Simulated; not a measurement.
**What a change does: single-point calculation on ZrS**

System: ZrS (Fm-3m, 2 atoms in the cell).
Method of run 1: DFT, PBE, PAW with the program's default frozen-core files, scalar-relativistic, no spin polarisation.

Its volume is 0.60 times that of the source entry. Text and figures count atoms from 1; the logs count them from 0 in places.

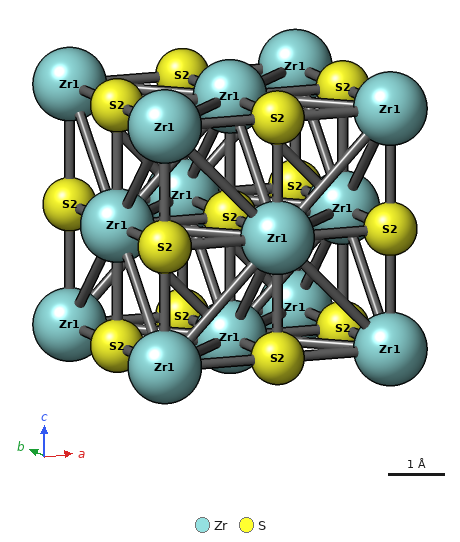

**Figure 1.** The structure (ball-and-stick view of the cell 4 times as large as that of the calculation, set on its symmetry axes, seen slightly off an axis; atoms are numbered from 1 in the order of the input). An atom can appear more than once, as a periodic image.

The input, run 1:
```yaml
crystal:
  lattice:
    - [0.0, 2.2050506293, 2.2050506293]
    - [2.2050506293, 0.0, 2.2050506293]
    - [2.2050506293, 2.2050506293, 0.0]
  atoms:
    - { symbol: Zr, position: [0.0, 0.0, 0.0] }
    - { symbol: S, position: [0.5, 0.5, 0.5] }
kpoints:
  mp_grid: { grid: [15, 15, 15] }
scf:
  occupations: { method: fermi_dirac, width: 0.08 }
hamiltonian:
  xc: pbe
  pseudopotentials: { kind: paw }
output:
  forces: true
  stress: true
  eigenvalues: true
  populations: true
  write_density: true
  write_potential: true
  elf: true
  volumetric_format: npy
```

Launched with:
```bash
dft run input.yaml --threads 1 --pin off --max-ram 2048MiB --backend cpu --events-out ev --progress --plain --runs-dir out
```

Hardware: 1 thread of Intel Xeon (Granite Rapids), 32 GiB of memory available, shared host.

Output, shortened to warnings, some set-up lines, iterations and results (run 1):
```
Basis set: ecut = 420 eV, 411 PW (Γ), exchange–correlation on 48×48×48 points (8 copies of the dense FFT grid, shifted against one another)
Symmetry: 48 space group operations
k-points: 120 of 3375
Initial density: superposition of atomic densities (neutral atoms: chi_scale 0, normalization atom), corrected by the library's trained network
[...]
SCF iter   1: F=—  HF=-5082.855847 eV  |F-HF|=—  |Δ(HF+E_count)|=         —  Δρ=7.55e-3  dr2=9.78e-3  ethr=1.77e-3  ⟨swp⟩=5.4  Hψ=21428  notcnv=0  defer=47
SCF iter   2: F=—  HF=-5082.851412 eV  |F-HF|=—  |Δ(HF+E_count)|=   4.44e-3  Δρ=4.41e-3  dr2=3.48e-3  ethr=5.43e-5  ⟨swp⟩=1.0  Hψ=3000  notcnv=0  defer=120
SCF iter   3: F=—  HF=-5082.851788 eV  |F-HF|=—  |Δ(HF+E_count)|=   3.77e-4  Δρ=9.90e-4  dr2=2.39e-4  ethr=1.93e-5  ⟨swp⟩=2.0  Hψ=2382  notcnv=0  defer=120
SCF iter   4: F=—  HF=-5082.851707 eV  |F-HF|=—  |Δ(HF+E_count)|=   8.13e-5  Δρ=2.85e-4  dr2=1.76e-5  ethr=1.33e-6  ⟨swp⟩=2.2  Hψ=2715  notcnv=0  defer=121
SCF iter   5: F=—  HF=-5082.851709 eV  |F-HF|=—  |Δ(HF+E_count)|=   1.48e-6  Δρ=4.85e-5  dr2=1.31e-7  ethr=9.76e-8  ⟨swp⟩=2.0  Hψ=2394  notcnv=0  defer=121
SCF iter   6: F=-5082.851709 eV  HF=-5082.851709 eV  |F-HF|=6.52e-9  |Δ(HF+E_count)|=   3.78e-7  Δρ=8.62e-6  dr2=1.16e-8  ethr=5.56e-10  ⟨swp⟩=11.4  Hψ=13489  notcnv=0
SCF 1 converged in 6 iterations: F = -5082.851709 eV  dr2 = 1.16e-8
SCF converged after 6 iterations
Free energy (F): -5082.851709 eV
Harris-Foulkes:  -5082.851709 eV  (|F-HF|=6.52e-9)
Internal energy: -5082.833519 eV  (E = F + TS)
E sigma→0 (E₀):  -5082.842614 eV
Entropy (-TS):   -0.018190 eV (-9.095 meV/atom)
Fermi energy:    24.935645 eV
--- Per-component energies (eV) ---
  E_band       = 110.035388
  E_kinetic    = 490.571339
  E_local      = -392.792247  (includes V_loc(G=0)·N_el)
  E_nonlocal   = 109.524558
  E_hartree    = 145.568255
  E_xc         = -275.612821
  E_vxc        = -301.017383  (∫ρ·V_xc dr)
  E_paw        = -3556.582465  (= ΣΔE_a)
  E_vpaw       = -87.389310  (= ΣTr[D̂ρ^β])
  E_aug_tail   = 0.000027  (compensation charges beyond the density's cutoff)
  E_ewald      = -1603.510165
  E_smearing   = -0.018190  (= −TS)
  E_closure    = 0.000000  (closes the sum)
  Σ components = -5082.851709   (vs F -5082.851709, Δ=0.00e0)
--- Forces (eV/Å), atoms counted from 1 ---
  atom   1  Zr    -0.00000000    -0.00000000     0.00000000
  atom   2  S      0.00000000    -0.00000000     0.00000000
  max |Σ_I F_I| component: 1.58e-30 eV/Å
--- Stress (GPa, compression-positive) ---
      204.503868       0.000000       0.000000
        0.000000     204.503868      -0.000000
        0.000000      -0.000000     204.503868
  P = ⅓ Tr σ = 204.5039 GPa (2045.039 kbar)
--- Löwdin populations: 2 sites ---
  site symbol       q [e]
     0     Zr     12.3276
     1      S      5.4486
  spilling = 0.012430 (of n_electrons = 18.000000)
```

For run 2 the input was changed thus:
```diff
-    - [0.0, 2.2050506293, 2.2050506293]
-    - [2.2050506293, 0.0, 2.2050506293]
-    - [2.2050506293, 2.2050506293, 0.0]
+    - [0.0, 2.0034214534, 2.0034214534]
+    - [2.0034214534, 0.0, 2.0034214534]
+    - [2.0034214534, 2.0034214534, 0.0]
-  populations: true
+basis:
+  ecutwfc: 1000
```

How does run 2 compare with run 1?

With the same functional and potentials, run 2 lies 5898.7 meV per atom higher (other lines of the input change too). The pressure goes from 204.50 to 563.52 GPa. The volume per atom goes from 10.72 to 8.04 Å³. The SCF takes 7 iterations against 6. The plane waves at Γ go from 411 to 1139. On the same kind of shared host run 2 took about 1.9 times as long.

Output, shortened to warnings, some set-up lines, iterations and results (run 2):
```
Basis set: ecut = 1000 eV, 1139 PW (Γ), exchange–correlation on 60×60×60 points (8 copies of the dense FFT grid, shifted against one another)
Symmetry: 48 space group operations
k-points: 120 of 3375
Initial density: superposition of atomic densities (neutral atoms: chi_scale 0, normalization atom), corrected by the library's trained network
[...]
SCF iter   1: F=—  HF=-5071.544841 eV  |F-HF|=—  |Δ(HF+E_count)|=         —  Δρ=9.15e-2  dr2=1.24e0  ethr=1.77e-3  ⟨swp⟩=6.1  Hψ=23595  notcnv=0  defer=74
SCF iter   2: F=—  HF=-5071.190480 eV  |F-HF|=—  |Δ(HF+E_count)|=   3.54e-1  Δρ=4.86e-2  dr2=3.43e-1  ethr=1.77e-3  ⟨swp⟩=2.4  Hψ=3924  notcnv=0  defer=226
SCF iter   3: F=—  HF=-5071.056115 eV  |F-HF|=—  |Δ(HF+E_count)|=   1.34e-1  Δρ=5.03e-3  dr2=3.97e-3  ethr=1.77e-3  ⟨swp⟩=2.8  Hψ=3280  notcnv=0  defer=226
SCF iter   4: F=—  HF=-5071.054426 eV  |F-HF|=—  |Δ(HF+E_count)|=   1.69e-3  Δρ=1.18e-3  dr2=1.06e-4  ethr=2.21e-5  ⟨swp⟩=2.2  Hψ=3525  notcnv=0  defer=223
SCF iter   5: F=—  HF=-5071.054328 eV  |F-HF|=—  |Δ(HF+E_count)|=   9.77e-5  Δρ=1.28e-4  dr2=8.00e-7  ethr=5.90e-7  ⟨swp⟩=2.4  Hψ=2627  notcnv=0  defer=223
SCF iter   6: F=—  HF=-5071.054328 eV  |F-HF|=—  |Δ(HF+E_count)|=   3.12e-8  Δρ=1.25e-5  dr2=6.36e-9  ethr=5.56e-10  ⟨swp⟩=14.4  Hψ=15471  notcnv=0
SCF iter   7: F=-5071.054328 eV  HF=-5071.054328 eV  |F-HF|=0.00e0  |Δ(HF+E_count)|=   4.33e-9  Δρ=5.20e-7  dr2=1.80e-11  ethr=3.53e-11  ⟨swp⟩=5.1  Hψ=9070  notcnv=0
SCF 1 converged in 7 iterations: F = -5071.054328 eV  dr2 = 1.80e-11
SCF converged after 7 iterations
Free energy (F): -5071.054328 eV
Harris-Foulkes:  -5071.054328 eV  (|F-HF|=0.00e0)
Internal energy: -5071.040220 eV  (E = F + TS)
E sigma→0 (E₀):  -5071.047274 eV
Entropy (-TS):   -0.014108 eV (-7.054 meV/atom)
Fermi energy:    32.822624 eV
--- Per-component energies (eV) ---
  E_band       = 245.632541
  E_kinetic    = 533.674041
  E_local      = -217.922589  (includes V_loc(G=0)·N_el)
  E_nonlocal   = 112.598104
  E_hartree    = 111.581442
  E_xc         = -286.848844
  E_vxc        = -315.850423  (∫ρ·V_xc dr)
  E_paw        = -3559.231069  (= ΣΔE_a)
  E_vpaw       = -90.029434  (= ΣTr[D̂ρ^β])
  E_aug_tail   = -0.000001  (compensation charges beyond the density's cutoff)
  E_ewald      = -1764.891303
  E_smearing   = -0.014108  (= −TS)
  E_closure    = 0.000000  (closes the sum)
  Σ components = -5071.054328   (vs F -5071.054328, Δ=0.00e0)
--- Forces (eV/Å), atoms counted from 1 ---
  atom   1  Zr    -0.00000000     0.00000000    -0.00000000
  atom   2  S      0.00000000     0.00000000    -0.00000000
  max |Σ_I F_I| component: 1.97e-30 eV/Å
--- Stress (GPa, compression-positive) ---
      563.523000       0.000000       0.000000
        0.000000     563.523000      -0.000000
        0.000000      -0.000000     563.523000
  P = ⅓ Tr σ = 563.5230 GPa (5635.230 kbar)
```

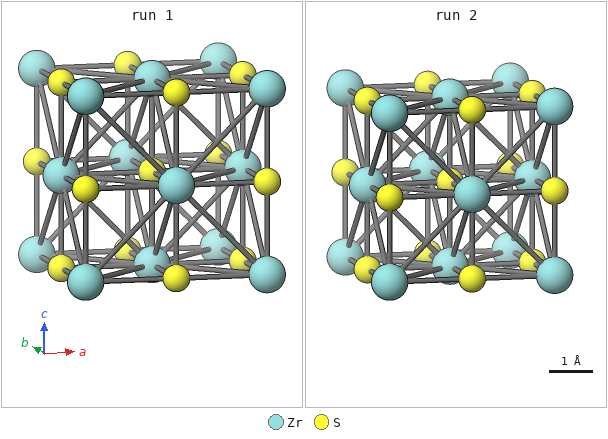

**Figure 2.** The two input geometries at one scale (ball-and-stick view of the cell 4 times as large as that of the calculation, set on its symmetry axes, seen slightly off an axis). No atom moves by more than 0.005 Å relative to the cell. The volume changes by −25.0 %, with a = b = c 4.410 → 4.007 Å (−9.1 %). Among the contacts that change: Zr–Zr 3.118 → 2.833 Å, S–Zr 2.205 → 2.003 Å.

The two runs side by side:

| quantity | run 1 | run 2 |
| --- | --- | --- |
| outcome | converged | converged |
| free energy per atom (eV) | −2541.4259 | −2535.5272 |
| energy per atom, smearing taken to zero (eV) | −2541.4213 | −2535.5236 |
| pressure (GPa) | 204.50 | 563.52 |
| volume per atom (Å³) | 10.72 | 8.04 |
| largest force (eV/Å) | 0.000 | 0.000 |
| SCF iterations | 6 | 7 |
| irreducible k-points | 120 | 120 |
| plane waves at Γ | 411 | 1139 |
| wall time (shared host) | 2.3 s | 4.5 s |

For run 1: The cell is under a pressure of 205 GPa at this level, so it is not at its volume of zero pressure. For run 2: The cell is under a pressure of 564 GPa at this level, so it is not at its volume of zero pressure.
